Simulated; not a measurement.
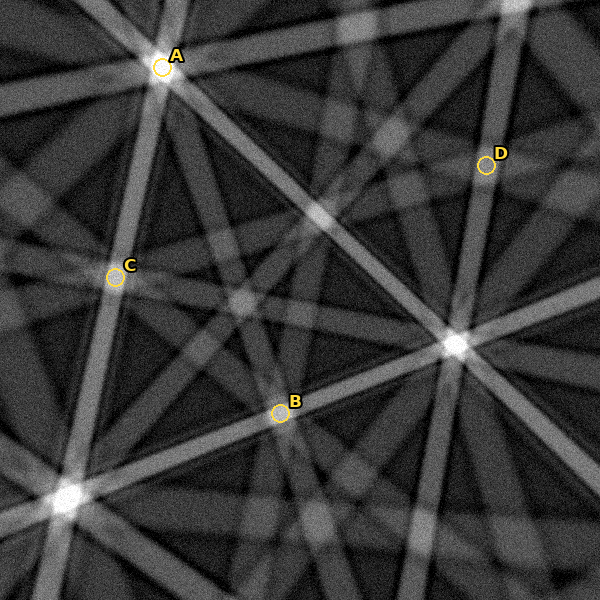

Simulated Kikuchi (electron backscatter) pattern at 20 kV: kinematic bands of width 2θ(Bragg) in gnomonic projection, seen from the camera side; the frame spans ±42° from its centre. Crystal: Co, space group Fm-3m (No. 225), a = 3.52 Å. Structure: the geometry relaxed with DFT PBE, scalar-relativistic, plane waves, PAW; the starting structure was generated, so it need not be a known form of this composition.

```cif
data_structure
_symmetry_space_group_name_H-M 'Fm-3m'
_symmetry_Int_Tables_number 225
_cell_length_a 3.5220
_cell_length_b 3.5220
_cell_length_c 3.5220
_cell_angle_alpha 90.000
_cell_angle_beta 90.000
_cell_angle_gamma 90.000
_cell_volume 43.69
loop_
_atom_site_label
_atom_site_type_symbol
_atom_site_symmetry_multiplicity
_atom_site_Wyckoff_symbol
_atom_site_fract_x
_atom_site_fract_y
_atom_site_fract_z
_atom_site_occupancy
Co1 Co 4 a 0.00000 0.00000 0.00000 1
```

Pole A is [011] and pole B is [211].

Index the poles C and D.

C is [112], 30.0° from A and 33.6° from B. D is [130], 47.9° from A and 49.8° from B.

Which band joins A and B, and how wide is it?

It comes from the planes common to both zones. The strongest order is 0 2 -2 with d = 1.245 Å, so the band is 2θ = 4.0° wide (λ = 0.0859 Å).

Cost: the PBE cell relaxation behind this took 46 s of wall time on one thread (processor not recorded). The program was a development build.
